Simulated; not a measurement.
# Geometry relaxation, with input and output: SnSe

The run: geometry relaxation of SnSe (Pm-3m, 2 atoms in the cell). Method and program: DFT PBE, scalar-relativistic, plane waves, PAW, no spin polarisation.

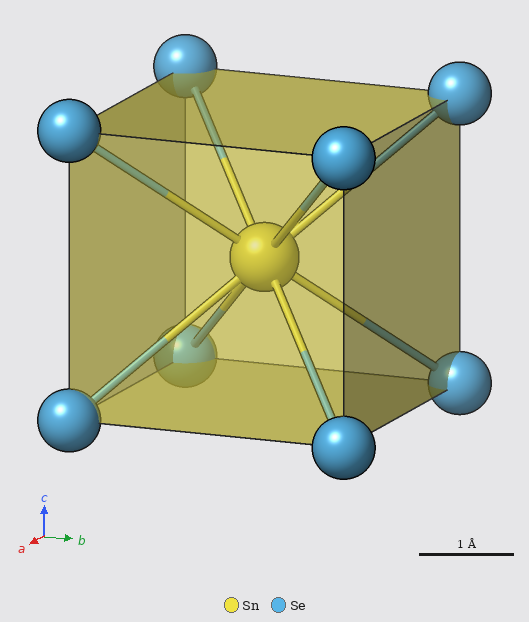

Figure 1. The structure as given in the input (polyhedral view of the cell of the calculation, seen slightly off an axis; polyhedra are completed across the faces of the cell).

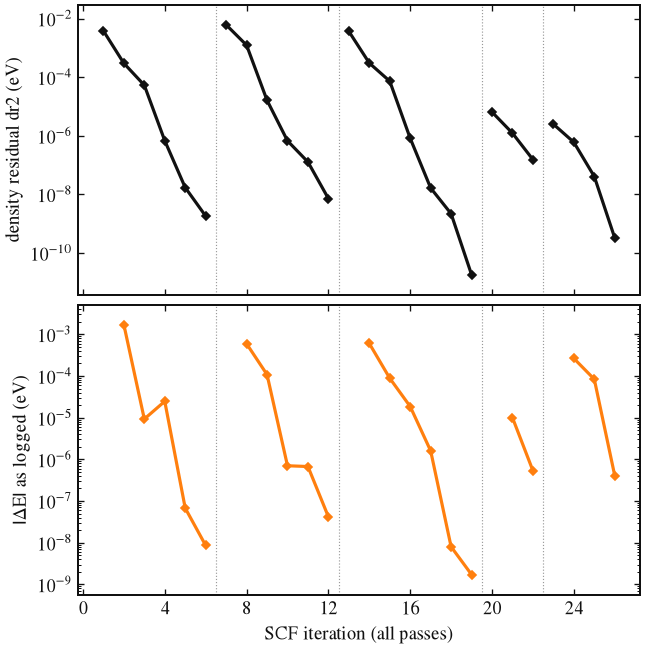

Figure 2. Convergence of the self-consistent field: density residual dr2 and size of the energy change against the SCF iteration. The dotted lines part the SCF passes of the relaxation: geometry steps, rejected trials and re-solves on a re-selected basis. The 5 passes take 3 to 7 iterations each, 26 in all.

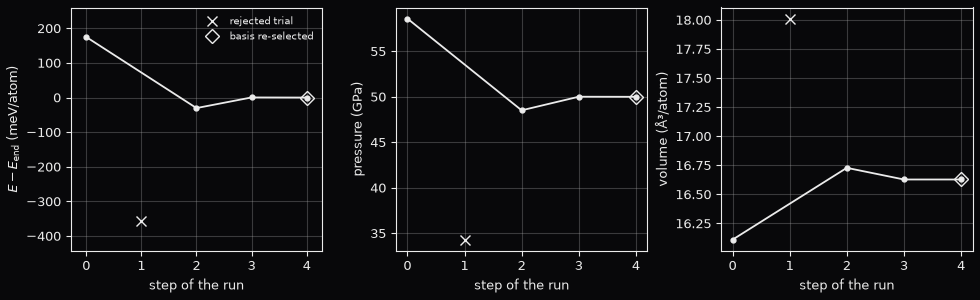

Figure 3. Progress of the relaxation, step by step (the first geometry is step 0 here and step 1 in the log).

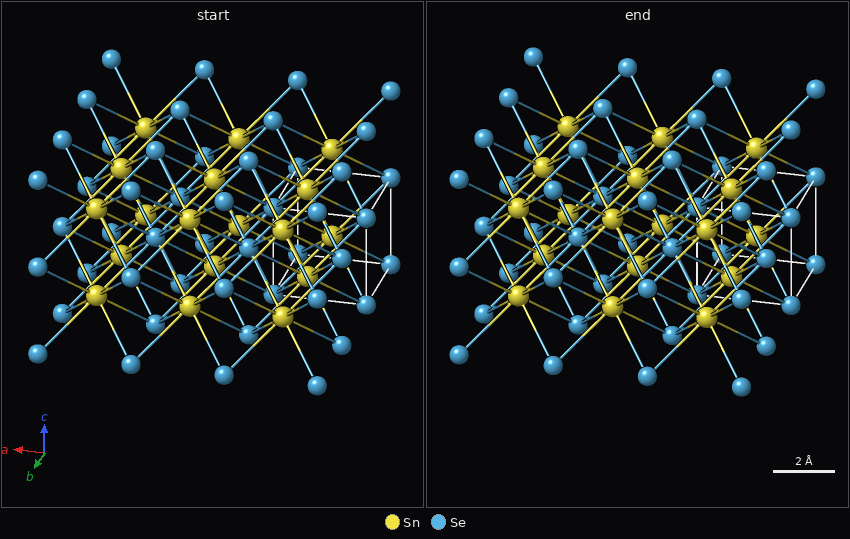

Figure 4. Before (left) and after (right) the relaxation, at one scale (ball-and-stick view of the cell of the calculation, repeated 3 × 3 × 2, seen at an oblique angle). After 3 geometry steps the energy has fallen by 175 meV per atom. With the target pressure of 50.1 GPa, the enthalpy E + pV changes by −12.8 meV per atom. All forces vanish by symmetry, so only the cell relaxes. The pressure goes from 58.60 to 50.00 GPa. The line search rejected the trial step at point 1 (counted from 0) and went back. The atoms keep their places relative to the cell (all moves are under 0.005 Å). Cell: a = b = c 3.182 → 3.216 Å (+1.1 %). Volume +3.2 %. Among the contacts that change: Sn1–Se2 2.756 → 2.785 Å. The space group stays Pm-3m (No. 221). A last SCF at the same geometry on a re-selected plane-wave basis shifts the energy by −0.4 meV per atom. (Atoms are counted from 1 in the order of the input.)

The input and output of the run follow.

## Input
```yaml
crystal:
  lattice:
    - [3.1821, 0.0, 0.0]
    - [0.0, 3.1821, 0.0]
    - [0.0, 0.0, 3.1821]
  atoms:
    - { symbol: Sn, position: [0.5, 0.5, 0.5] }
    - { symbol: Se, position: [0.0, 0.0, 0.0] }
basis:
  ecutwfc: 420
kpoints:
  mp_grid: { grid: [6, 6, 6] }
hamiltonian:
  xc: pbe
scf:
  occupations: { method: gaussian, width: 0.1 }
output:
  forces: true
  stress: true
  eigenvalues: true
relax:
  adjacent_minimum: "off"
  f_tol: 0.05
  max_steps: 60
  cell: { stress_tol: 0.501, p_target: 50.1 }
```

Launch command:
```bash
dft run input.yaml --threads 1 --pin off --max-ram 2560MiB --backend cpu --events-out ev --progress --plain --runs-dir out
```

## What the program printed
```
Engine: dft, x86_64-unknown-linux-gnu
Pseudopotentials: kind: paw
Pseudopotential: Sn, paw, valence charge 14, recommended cutoff 420 eV (normal), Sn.paw
Pseudopotential: Se, paw, valence charge 16, recommended cutoff 420 eV (normal), Se.paw
Functional definition: PBE
  parameter kappa = 0.804
  parameter beta = 0.06672455060314922
  exchange = pbe_x(kappa = kappa, mu = beta*pi^2/3)
  correlation = pbe_c(beta = beta)
Crystal: 2 atoms, lattice volume = 32.221 Å³
Basis set: ecut = 420 eV, 619 PW (Γ), exchange–correlation on 48×48×48 points (8 copies of the dense FFT grid, shifted against one another)
Bands: 19, of which v1, the nominal top of the filled ones, is band 15 counted from 1 (14 counted from 0)
Symmetry: 48 space group operations
Space group: Pm-3m (ITA 221), of the structure as read, at distance tolerance 3.2e-5 Å
k-points: 20 of 216
Non-local potential: Sn, projectors of the file, l = 0: 2, l = 1: 2, l = 2: 2, l = 3: 2
Non-local potential: Se, projectors of the file, l = 0: 2, l = 1: 2, l = 2: 3, l = 3: 1
PAW form: soft (Blöchl's): semilocal exchange-correlation on the pseudo side does not see the compensation charge
PAW one-centre angular grid: Sn, 590 points (default); XC on 64 Gauss nodes
PAW one-centre angular grid: Se, 590 points (default); XC on 64 Gauss nodes
Initial density: superposition of atomic densities (neutral atoms: chi_scale 0, normalization atom), corrected by the library's trained network
Initial wavefunctions: pseudopotential atomic-orbital guess
Functional: x = pbe(κ = 0.804, μ = 0.2195149727645171), c = pbe(β = 0.06672455060314922)
SCF iter   1: F=—  HF=-11491.497213 eV  |F-HF|=—  |Δ(HF+E_count)|=         —  Δρ=4.07e-3  dr2=3.80e-3  ethr=1.77e-3  ⟨swp⟩=5.5  Hψ=1791  notcnv=0
preconditioner: auto → none  [insulator: Δε(μ)=0.296 eV  Ē_g=19.568 eV  σ=0.100 eV  W_gap=0.58  n_scr=6 (ndim 8)  ℏωp=29.3 eV  f_vac=0.000  D(μ)=1.23/eV (n_scr^D=6)  ε∞_Penn≈3.2]
SCF iter   2: F=—  HF=-11491.495510 eV  |F-HF|=—  |Δ(HF+E_count)|=   1.70e-3  Δρ=1.49e-3  dr2=2.97e-4  ethr=1.27e-5  ⟨swp⟩=2.2  Hψ=677  notcnv=0
SCF iter   3: F=—  HF=-11491.495500 eV  |F-HF|=—  |Δ(HF+E_count)|=   9.27e-6  Δρ=6.77e-4  dr2=5.30e-5  ethr=9.91e-7  ⟨swp⟩=2.0  Hψ=659  notcnv=0
SCF iter   4: F=—  HF=-11491.495525 eV  |F-HF|=—  |Δ(HF+E_count)|=   2.47e-5  Δρ=6.67e-5  dr2=6.77e-7  ethr=1.77e-7  ⟨swp⟩=2.1  Hψ=462  notcnv=0
iter 5 did not close the SCF: its close was put off for the readings that it lacked (scf_convergence_deferred on its scf_iter line)
SCF iter   5: F=-11491.495525 eV  HF=-11491.495525 eV  |F-HF|=6.58e-9  |Δ(HF+E_count)|=   6.76e-8  Δρ=1.03e-5  dr2=1.70e-8  ethr=2.26e-9  ⟨swp⟩=2.0  Hψ=583  notcnv=0
SCF iter   6: F=-11491.495525 eV  HF=-11491.495525 eV  |F-HF|=1.92e-9  |Δ(HF+E_count)|=   8.60e-9  Δρ=3.96e-6  dr2=1.81e-9  ethr=5.68e-11  ⟨swp⟩=2.1  Hψ=1356  notcnv=0
SCF 1 converged in 6 iterations: F = -11491.495525 eV  dr2 = 1.81e-9
  greatest PAW one-centre occupation: 1.000 electrons in one spin orbital (limit 2), on the Se atom at site 1 (counted from 0), in its partial waves of l = 2
relax step   1: F+E_penalty+E_count = -11491.49552498 eV  Δ(F+E_penalty+E_count) = +0.000e0 eV  max|allowed force component| = 8.677e-30 eV/Å  Δτ_max = 0.0000 Å  P = +58.601 GPa  Ω = 32.221 Å³  (6 SCF iters, dr2 threshold 1.00e-7 eV, accepted)
Crystal: 2 atoms, lattice volume = 36.024 Å³
Basis set: ecut = 420 eV, 739 PW (Γ), exchange–correlation on 48×48×48 points (8 copies of the dense FFT grid, shifted against one another)
Initial density: handed on by an earlier stage of this run
Initial wavefunctions: those handed on with the density
iter 1 solved again at ethr=2.14e-5 eV; its pass at ethr=3.10e-3 eV (dr2=6.43e-3 eV) is discarded
SCF iter   1: F=—  HF=-11492.560514 eV  |F-HF|=—  |Δ(HF+E_count)|=         —  Δρ=4.46e-3  dr2=6.11e-3  ethr=2.14e-5  ⟨swp⟩=2.0  Hψ=2558  notcnv=0
preconditioner: auto → none  [insulator: Δε(μ)=0.164 eV  Ē_g=18.924 eV  σ=0.100 eV  W_gap=0.73  n_scr=6 (ndim 8)  ℏωp=27.7 eV  f_vac=0.000  D(μ)=1.07/eV (n_scr^D=6)  ε∞_Penn≈3.1]
SCF iter   2: F=—  HF=-11492.559921 eV  |F-HF|=—  |Δ(HF+E_count)|=   5.93e-4  Δρ=2.06e-3  dr2=1.23e-3  ethr=2.04e-5  ⟨swp⟩=2.1  Hψ=426  notcnv=0
SCF iter   3: F=—  HF=-11492.560028 eV  |F-HF|=—  |Δ(HF+E_count)|=   1.08e-4  Δρ=2.17e-4  dr2=1.62e-5  ethr=4.09e-6  ⟨swp⟩=2.0  Hψ=538  notcnv=0
SCF iter   4: F=—  HF=-11492.560028 eV  |F-HF|=—  |Δ(HF+E_count)|=   7.02e-7  Δρ=4.69e-5  dr2=6.70e-7  ethr=5.40e-8  ⟨swp⟩=2.0  Hψ=686  notcnv=0
iter 5 did not close the SCF: its close was put off for the readings that it lacked (scf_convergence_deferred on its scf_iter line)
SCF iter   5: F=-11492.560027 eV  HF=-11492.560027 eV  |F-HF|=1.13e-7  |Δ(HF+E_count)|=   6.73e-7  Δρ=1.93e-5  dr2=1.27e-7  ethr=2.23e-9  ⟨swp⟩=2.0  Hψ=686  notcnv=0
SCF iter   6: F=-11492.560027 eV  HF=-11492.560027 eV  |F-HF|=9.03e-9  |Δ(HF+E_count)|=   4.19e-8  Δρ=4.82e-6  dr2=7.15e-9  ethr=4.24e-10  ⟨swp⟩=3.0  Hψ=1598  notcnv=0
SCF 2 converged in 6 iterations: F = -11492.560027 eV  dr2 = 7.15e-9
relax step   2: F+E_penalty+E_count = -11492.56002706 eV  Δ(F+E_penalty+E_count) = -1.065e0 eV  max|allowed force component| = 2.136e-30 eV/Å  Δτ_max = 0.0000 Å  P = +34.298 GPa  Ω = 36.024 Å³  energy of the carried Pulay correction = -2.626e-3 eV  (6 SCF iters, dr2 threshold 2.00e-7 eV, rejected (line search))
Crystal: 2 atoms, lattice volume = 33.456 Å³
iter 1 solved again at ethr=1.25e-5 eV; its pass at ethr=3.10e-3 eV (dr2=3.75e-3 eV) is discarded
SCF iter   1: F=—  HF=-11491.906755 eV  |F-HF|=—  |Δ(HF+E_count)|=         —  Δρ=3.55e-3  dr2=3.65e-3  ethr=1.25e-5  ⟨swp⟩=1.7  Hψ=2328  notcnv=0
preconditioner: auto → none  [insulator: Δε(μ)=0.168 eV  Ē_g=19.369 eV  σ=0.100 eV  W_gap=0.56  n_scr=6 (ndim 8)  ℏωp=28.7 eV  f_vac=0.000  D(μ)=1.31/eV (n_scr^D=6)  ε∞_Penn≈3.2]
SCF iter   2: F=—  HF=-11491.906152 eV  |F-HF|=—  |Δ(HF+E_count)|=   6.03e-4  Δρ=1.45e-3  dr2=3.02e-4  ethr=1.22e-5  ⟨swp⟩=2.0  Hψ=541  notcnv=0
SCF iter   3: F=—  HF=-11491.906240 eV  |F-HF|=—  |Δ(HF+E_count)|=   8.83e-5  Δρ=6.24e-4  dr2=7.27e-5  ethr=1.01e-6  ⟨swp⟩=2.0  Hψ=686  notcnv=0
SCF iter   4: F=—  HF=-11491.906259 eV  |F-HF|=—  |Δ(HF+E_count)|=   1.85e-5  Δρ=5.00e-5  dr2=8.15e-7  ethr=2.42e-7  ⟨swp⟩=2.2  Hψ=534  notcnv=0
SCF iter   5: F=—  HF=-11491.906261 eV  |F-HF|=—  |Δ(HF+E_count)|=   1.60e-6  Δρ=9.49e-6  dr2=1.64e-8  ethr=2.72e-9  ⟨swp⟩=2.0  Hψ=683  notcnv=0
SCF iter   6: F=—  HF=-11491.906261 eV  |F-HF|=—  |Δ(HF+E_count)|=   7.99e-9  Δρ=2.98e-6  dr2=2.17e-9  ethr=6.69e-12  ⟨swp⟩=4.8  Hψ=1517  notcnv=0
SCF iter   7: F=-11491.906261 eV  HF=-11491.906261 eV  |F-HF|=3.46e-11  |Δ(HF+E_count)|=   1.72e-9  Δρ=4.00e-7  dr2=1.80e-11  ethr=6.69e-12  ⟨swp⟩=4.2  Hψ=1336  notcnv=0
SCF 3 converged in 7 iterations: F = -11491.906261 eV  dr2 = 1.80e-11
relax step   3: F+E_penalty+E_count = -11491.90626053 eV  Δ(F+E_penalty+E_count) = -4.107e-1 eV  max|allowed force component| = 3.188e-30 eV/Å  Δτ_max = 0.0000 Å  P = +48.514 GPa  Ω = 33.456 Å³  energy of the carried Pulay correction = -8.864e-4 eV  (7 SCF iters, accepted)
Crystal: 2 atoms, lattice volume = 33.256 Å³
iter 1 solved again at ethr=2.59e-8 eV; its pass at ethr=3.10e-3 eV (dr2=7.78e-6 eV) is discarded
SCF iter   1: F=—  HF=-11491.844779 eV  |F-HF|=—  |Δ(HF+E_count)|=         —  Δρ=1.78e-4  dr2=6.42e-6  ethr=2.59e-8  ⟨swp⟩=3.0  Hψ=2209  notcnv=0
preconditioner: auto → none  [insulator: Δε(μ)=0.187 eV  Ē_g=19.395 eV  σ=0.100 eV  W_gap=0.57  n_scr=6 (ndim 8)  ℏωp=28.8 eV  f_vac=0.000  D(μ)=1.27/eV (n_scr^D=6)  ε∞_Penn≈3.2]
SCF iter   2: F=—  HF=-11491.844789 eV  |F-HF|=—  |Δ(HF+E_count)|=   9.98e-6  Δρ=8.61e-5  dr2=1.22e-6  ethr=2.14e-8  ⟨swp⟩=2.9  Hψ=700  notcnv=0
SCF iter   3: F=-11491.844790 eV  HF=-11491.844790 eV  |F-HF|=7.46e-8  |Δ(HF+E_count)|=   5.33e-7  Δρ=2.25e-5  dr2=1.53e-7  ethr=6.67e-10  ⟨swp⟩=3.0  Hψ=1553  notcnv=0
SCF 4 converged in 3 iterations: F = -11491.844790 eV  dr2 = 1.53e-7
relax step   4: F+E_penalty+E_count = -11491.84478950 eV  Δ(F+E_penalty+E_count) = +6.147e-2 eV  max|allowed force component| = 8.612e-30 eV/Å  Δτ_max = 0.0000 Å  P = +50.009 GPa  Ω = 33.256 Å³  energy of the carried Pulay correction = -7.448e-4 eV  (3 SCF iters, dr2 threshold 2.00e-7 eV, accepted)
Initial wavefunctions: pseudopotential atomic-orbital guess (no wavefunctions were taken with the density)
iter 1 solved again at ethr=7.76e-8 eV; its pass at ethr=3.10e-3 eV (dr2=2.33e-5 eV) is discarded
SCF iter   1: F=—  HF=-11491.845181 eV  |F-HF|=—  |Δ(HF+E_count)|=         —  Δρ=5.74e-4  dr2=2.48e-6  ethr=7.76e-8  ⟨swp⟩=3.0  Hψ=2728  notcnv=0
SCF iter   2: F=—  HF=-11491.845445 eV  |F-HF|=—  |Δ(HF+E_count)|=   2.64e-4  Δρ=2.87e-4  dr2=5.97e-7  ethr=8.26e-9  ⟨swp⟩=1.0  Hψ=380  notcnv=0
SCF iter   3: F=—  HF=-11491.845529 eV  |F-HF|=—  |Δ(HF+E_count)|=   8.36e-5  Δρ=2.21e-5  dr2=4.05e-8  ethr=1.99e-9  ⟨swp⟩=2.0  Hψ=558  notcnv=0
SCF iter   4: F=-11491.845529 eV  HF=-11491.845529 eV  |F-HF|=1.31e-10  |Δ(HF+E_count)|=   4.06e-7  Δρ=1.12e-6  dr2=3.24e-10  ethr=6.69e-12  ⟨swp⟩=3.3  Hψ=1679  notcnv=0
SCF 5 converged in 4 iterations: F = -11491.845529 eV  dr2 = 3.24e-10
relax step   5: F+E_penalty+E_count = -11491.84552897 eV  Δ(F+E_penalty+E_count) = -7.395e-4 eV  max|allowed force component| = 2.071e-30 eV/Å  Δτ_max = 0.0000 Å  P = +50.000 GPa  Ω = 33.256 Å³  stress off target by 1.00e-1 GPa  SCF on the basis re-selected at this cell (its energy is not comparable with the rows above)  (4 SCF iters)
basis re-selected at this cell: Δ(F+E_penalty+E_count) = -7.395e-4 eV, ΔP = -0.009 GPa vs the last step (what re-selecting the basis moved, of the pressure what is left beyond the Pulay correction that the steps carried, after the strain that the cell walked since its last selection, with what the two solves' SCF thresholds leave and, on support functions, any second-order correction that the steps lacked; it is no measure of the basis error at this ecutwfc). This SCF's stress stands 1.00e-1 GPa from its target on what of the cell is left free (relax.cell.stress_tol is 5.01e-1 GPa) and its largest allowed force component is 2.07e-30 eV/Å (relax.f_tol is 5.00e-2 eV/Å): within both
SCF converged after 4 iterations
Free energy (F): -11491.845529 eV
Harris-Foulkes:  -11491.845529 eV  (|F-HF|=1.31e-10)
Internal energy: -11491.839170 eV  (E = F + TS)
E sigma→0 (E₀):  -11491.842349 eV
Entropy (-TS):   -0.006359 eV (-3.180 meV/atom)
Fermi energy:    17.919517 eV
--- Per-component energies (eV) ---
  E_band       = -239.924304
  E_kinetic    = 318.381058
  E_local      = -2340.613731  (includes V_loc(G=0)·N_el)
  E_nonlocal   = -627.398446
  E_hartree    = 1373.505434
  E_xc         = -493.489558
  E_vxc        = -203.144897  (∫ρ·V_xc dr)
  E_paw        = -6046.586676  (= ΣΔE_a)
  E_vpaw       = -134.158344  (= ΣTr[D̂ρ^β])
  E_aug_tail   = -0.000612  (compensation charges beyond the density's cutoff)
  E_ewald      = -3675.636638
  E_smearing   = -0.006359  (= −TS)
  E_closure    = 0.000000  (closes the sum)
  Σ components = -11491.845529   (vs F -11491.845529, Δ=0.00e0)
--- Forces (eV/Å), atoms counted from 1 ---
  atom   1  Sn    -0.00000000    -0.00000000    -0.00000000
  atom   2  Se    -0.00000000    -0.00000000    -0.00000000
  max |Σ_I F_I| component: 4.27e-30 eV/Å
--- Stress (GPa, compression-positive) ---
       50.000017      -0.000000      -0.000000
       -0.000000      50.000017      -0.000000
       -0.000000      -0.000000      50.000017
  P = ⅓ Tr σ = 50.0000 GPa (500.000 kbar)
--- Band table (eV; the first three rows and the last of 20) ---
  k-point 0: bands = ["-30.6400", "-30.6400", "-30.6360", "-30.6360", "-30.6360", "-4.3903", "-4.3903", "-4.1264", "-4.1264", "-4.1264", "0.2499", "13.3385", "14.3801", "14.3801", "14.3801", "20.9683", "20.9683", "27.1474", "27.1474"]
  k-point 1: bands = ["-30.6400", "-30.6386", "-30.6363", "-30.6363", "-30.6359", "-4.3861", "-4.3361", "-4.1501", "-4.1501", "-4.1246", "0.6045", "10.7630", "14.7729", "14.7729", "15.7397", "21.2475", "22.7677", "25.3605", "25.3605"]
  k-point 2: bands = ["-30.6399", "-30.6371", "-30.6371", "-30.6358", "-30.6356", "-4.3776", "-4.2282", "-4.1969", "-4.1969", "-4.1207", "1.5694", "7.7931", "15.8025", "15.8025", "17.0359", "21.7176", "22.0297", "22.5458", "22.5458"]
  k-point 19: bands = ["-30.6390", "-30.6390", "-30.6390", "-30.6309", "-30.6309", "-4.3362", "-4.3362", "-4.3362", "-4.0143", "-4.0143", "5.0960", "12.6096", "12.6096", "12.6096", "14.2220", "14.8560", "14.8560", "14.8560", "36.7526"]
--- Relaxed structure (4 steps of the walk, 3 accepted, 1 SCFs on fresh bases) ---
  F+E_penalty+E_count = -11491.84552897 eV   max|allowed force component| = 2.071e-30 eV/Å   (the final SCF, on the basis selected at the relaxed cell)
  cell:  # Å, volume = 33.2560 Å³
    - [3.2158060581891776, 8.024708101613482e-36, -1.925929944387236e-34]
    - [-6.339519400274651e-34, 3.2158060581891776, 0.0]
    - [-1.925929944387236e-34, 0.0, 3.2158060581891776]
  atoms:
    - { symbol: Sn, position: [0.5, 0.5, 0.5] }
    - { symbol: Se, position: [-1.2901438027408353e-47, -1.3170217986312697e-48, -5.733972456625936e-49] }
```

## Trajectory as extended XYZ (Å, eV, eV/Å), 5 frames, from step=1 to step=5
```
2
Lattice="3.1821 0.0000 0.0000 0.0000 3.1821 0.0000 0.0000 0.0000 3.1821" Properties=species:S:1:pos:R:3:forces:R:3 step=1 energy=-11491.49553 pressure_GPa=58.60
Sn    1.5911    1.5911    1.5911    0.0000   0.0000   0.0000
Se    0.0000    0.0000    0.0000    0.0000   0.0000   0.0000
2
Lattice="3.3027 0.0000 0.0000 0.0000 3.3027 0.0000 0.0000 0.0000 3.3027" Properties=species:S:1:pos:R:3:forces:R:3 step=2 energy=-11492.56003 pressure_GPa=34.30 accepted=F
Sn    1.6513    1.6513    1.6513    0.0000   0.0000   0.0000
Se    0.0000    0.0000    0.0000    0.0000   0.0000   0.0000
2
Lattice="3.2223 0.0000 0.0000 0.0000 3.2223 0.0000 0.0000 0.0000 3.2223" Properties=species:S:1:pos:R:3:forces:R:3 step=3 energy=-11491.90626 pressure_GPa=48.51
Sn    1.6111    1.6111    1.6111    0.0000   0.0000   0.0000
Se    0.0000    0.0000    0.0000    0.0000   0.0000   0.0000
2
Lattice="3.2158 0.0000 0.0000 0.0000 3.2158 0.0000 0.0000 0.0000 3.2158" Properties=species:S:1:pos:R:3:forces:R:3 step=4 energy=-11491.84479 pressure_GPa=50.01
Sn    1.6079    1.6079    1.6079    0.0000   0.0000   0.0000
Se    0.0000    0.0000    0.0000    0.0000   0.0000   0.0000
2
Lattice="3.2158 0.0000 0.0000 0.0000 3.2158 0.0000 0.0000 0.0000 3.2158" Properties=species:S:1:pos:R:3:forces:R:3 step=5 energy=-11491.84553 pressure_GPa=50.00
Sn    1.6079    1.6079    1.6079    0.0000   0.0000   0.0000
Se    0.0000    0.0000    0.0000    0.0000   0.0000   0.0000
```

## Results in brief

- outcome: converged
- space group (tolerance 0.01 Å): Pm-3m (221)
- electrons treated: 30
- free energy: −11491.8455 eV
- Fermi energy: 17.920 eV
- gap on the k-point mesh: none (metallic)
- pressure: 50.00 GPa
- final volume: 33.26 Å³
- largest force (length of the vector) at the end: under 0.001 eV/Å
- final cell: a = 3.216 Å, b = 3.216 Å, c = 3.216 Å, α = 90.00°, β = 90.00°, γ = 90.00°
- hardware: 1 thread of Intel Xeon (Granite Rapids), 192 GiB of memory available, shared host
- wall time: 4.1 s
- peak memory: 0.37 GiB

## Remarks

The cell was relaxed to the target pressure of the input; what is minimised is then the enthalpy E + pV.
